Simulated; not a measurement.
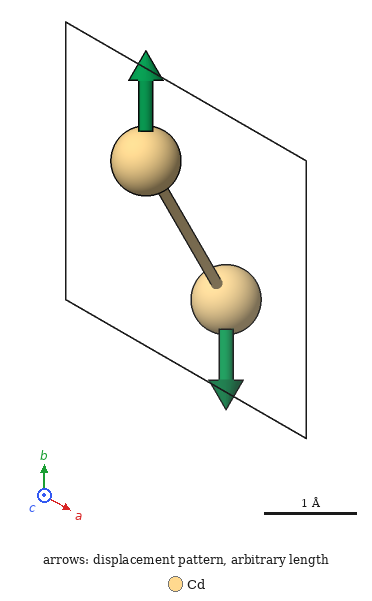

The lowest optical mode of solid Cd (a generated structure), space group P6₃/mmc (No. 194), at the zone centre. Displacements are drawn as green arrows; their common scale and sign are arbitrary. The picture is a ball-and-stick view of the conventional cell, seen along the c axis. Lengths and directions refer to the drawn axes.

Method: DFT PBE, scalar-relativistic, plane waves, PAW. (plane-wave cutoff 420 eV; k-point mesh 24 × 24 × 10; occupations fermi dirac; smearing width 0.15 eV; no spin polarisation)

The frequencies depend somewhat on the k-mesh and the smearing.

> Is this crystal at a minimum with respect to the drawn distortion?

Yes: this softest mode has a real frequency, and so have all others here. That speaks for this wave vector alone: the rest of the zone isn't judged here. This is the E₂g mode (doubly degenerate; one member of the set is drawn) at 0.90 THz, the lowest optical level, Raman-active by symmetry. All motion is along b; atoms of one kind move against one another, with no net shift of their sublattice.

Run time: the PBE phonon run behind this needed 6.8 min on one thread of Arm Neoverse V1, with a peak memory of 2 GiB. Launch command: `dft run input.yaml --threads 1 --pin off --max-ram 2560MiB --backend cpu --events-out ev --progress --plain --runs-dir out`. The host was shared with other jobs. The program was a development build.
